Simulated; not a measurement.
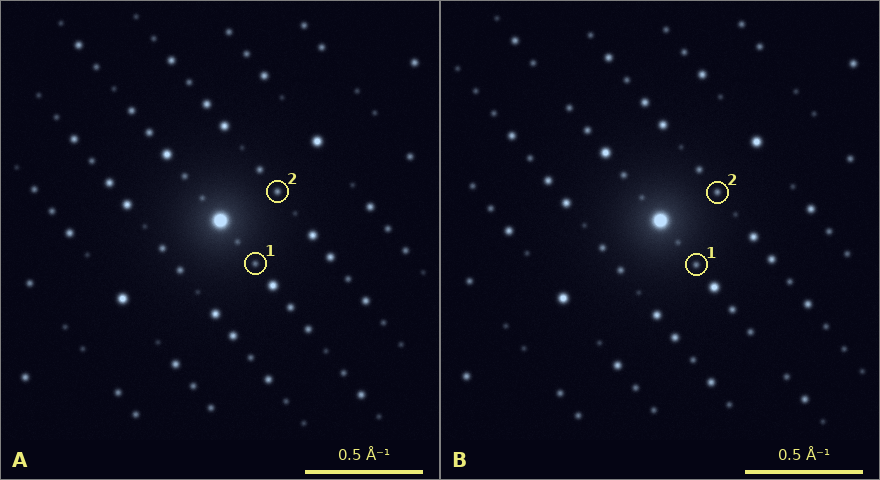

Kinematic electron diffraction patterns (120 kV, B = 0.5 Å², same scale) along [100] of the run's own cell, for the start and the end of one relaxation of ZrGeSe with the program, DFT, PAW plane waves, r2scan, spin-orbit. k mesh 5×5×5. The start is a generated model structure, and the relaxation ends in the nearest stationary point of its symmetry, not necessarily the ground state. Spot 1 is 0 0 -2 and spot 2 is 0 1 0 in both.

Start structure:

```yaml
crystal:
  lattice:
    - [0.00000, 3.76097, 0.00000]
    - [3.76097, 0.00000, 0.00000]
    - [1.88049, 1.88049, -8.11484]
  atoms:
    - { symbol: Zr, position: [0.13440, 0.13440, 0.73120] }
    - { symbol: Zr, position: [0.86560, 0.86560, 0.26880] }
    - { symbol: Se, position: [0.31350, 0.31350, 0.37300] }
    - { symbol: Se, position: [0.68650, 0.68650, 0.62700] }
    - { symbol: Ge, position: [0.50000, 0.00000, 0.00000] }
    - { symbol: Ge, position: [0.00000, 0.50000, 0.00000] }
```

### Which pattern belongs to the start structure, and which to the relaxed one?

B is the start: its cell gives d(1) = 4.057 Å, d(2) = 3.664 Å and an angle of 77.0°. A is the relaxed structure, with d(1) = 4.160 Å (+2.5 %), d(2) = 3.647 Å (-0.5 %) and 77.3°.

### Name reflections whose intensity changes strongly on relaxation.

0 0 5 goes from 6.1 to 13 % of the strongest spot.

### What did the relaxation do to the structure and the energy?

The volume changed by +1.2 % to 19.37 Å³ an atom; with the mean shift removed, the atoms moved by up to 0.06 Å relative to the cell (Se most); the space group stayed I4/mmm (No. 139); the free energy fell by 16 meV an atom. Relaxed cell: a = 3.737 Å, b = 3.737 Å, c = 8.730 Å, α = 77.64°, β = 77.64°, γ = 90.00°.

The run behind this (6 atoms in its input) needed 10 min on 2 threads of Arm Neoverse V1. The command was `dft run input.yaml --threads 2 --pin off --max-ram 3584MiB --backend cpu --events-out ev --progress --plain --runs-dir out`. The host was shared, and the program was a development build.
